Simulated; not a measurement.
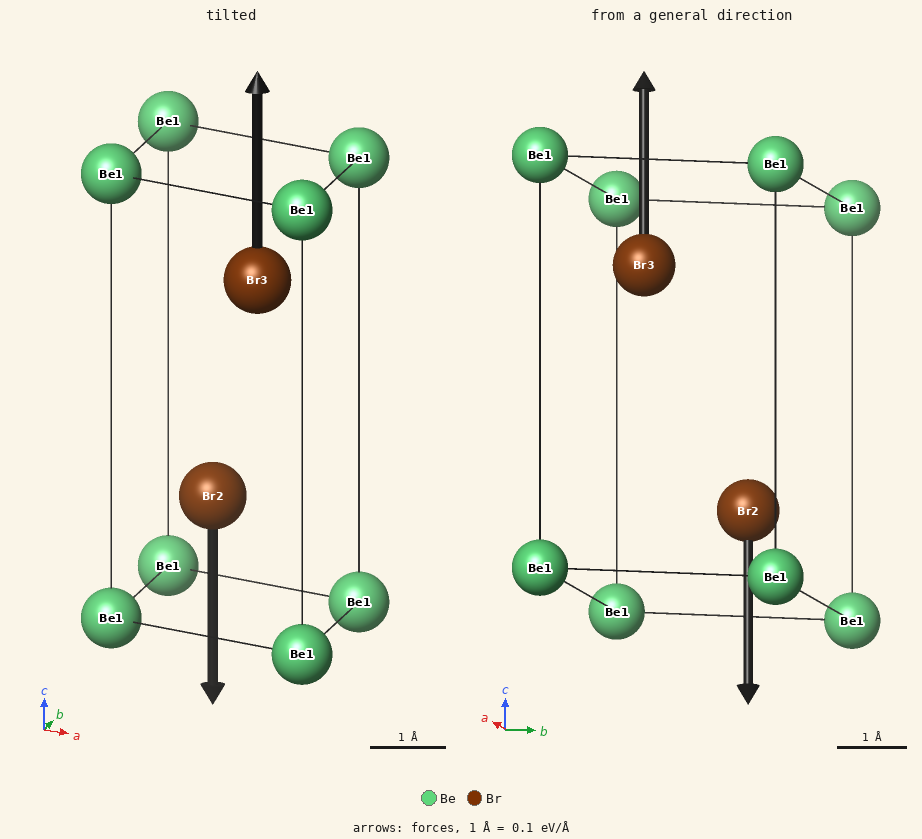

This spheres-only model is shown slightly off an axis and from a general direction. Atoms at the boundary of the simulation cell (the box) are drawn once for each face, edge or corner they touch. The arrows are the computed forces on the atoms.

System: BeBr$_{2}$. All computed values are from the program, DFT, LDA, plane waves, PAW. Settings: a 420 eV plane-wave basis, a 12×12×4 k-point grid, no spin polarisation.

Judging by the arrows, is the geometry relaxed?

No. The atoms still feel forces of up to about 0.24 eV/Å, far above a usual threshold of 0.01 to 0.03 eV/Å.

Which atom has the biggest force on it?

Br2 and Br3, about 0.24 eV/Å.

The structure was taken from a structure type filled with these elements by a generator (whether the compound takes this form wasn't checked). Earlier steps of the study, as a rule a relaxation of our own, may have changed the cell and positions, so they can lie some per cent off the listed ones. It was run through an electronic-structure code as a DFT input.

Timing: the LDA single point behind this (3 atoms in its input) took 2.4 s (wall time) on 2 threads of Arm Neoverse V1, with a peak memory of 0.3 GiB. Launch command: `dft run input.yaml --threads 2 --pin off --max-ram 2211MiB --backend cpu --events-out ev --progress --plain --runs-dir out`. The host was shared, and the program was a development build.
